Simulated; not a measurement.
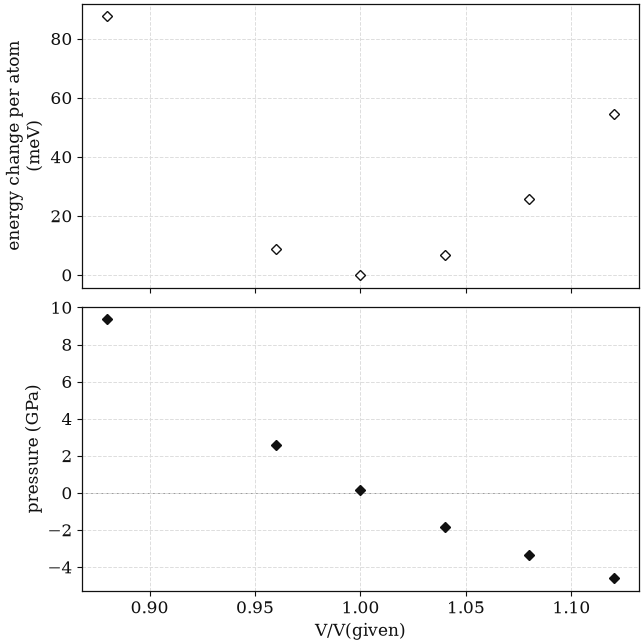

The plot gives the computed energy change per atom and pressure against V/V(given) for Sb, space group Fm-3m (No. 225).

Starting cell:
```yaml
crystal:
  lattice:
    - [0.00000, 2.41243, 2.41243]
    - [2.41243, 0.00000, 2.41243]
    - [2.41243, 2.41243, 0.00000]
  atoms:
    - { symbol: Sb, position: [0.00000, 0.00000, 0.00000] }
```

Computed with an electronic-structure code: plane-wave DFT, scalar-relativistic PAW made under PBE with cores redone for the functional, no dispersion; the given relaxed cell is scaled uniformly, energy at zero smearing counts from the unscaled cell, pressure at the given Fermi-Dirac smearing is positive in compression. Level: RPBE, no spin polarisation.

wave cutoff 420 eV; smearing width 0.1 eV; k mesh 13×13×13.

V(given) is 28.08 Å³/atom.

The point at V/V(given) 0.92 is left out of the plot. What does the calculation give there?

```json
{"V/V(given)": "0.92", "energy change per atom (meV)": "36.47", "pressure (GPa)": "5.57"}
```

Run times: 7 timed runs behind this (RPBE equation of state) took 0.89 to 1.4 s of wall time each (median 0.92 s), on 2 threads (processor not recorded). The program was a development build.
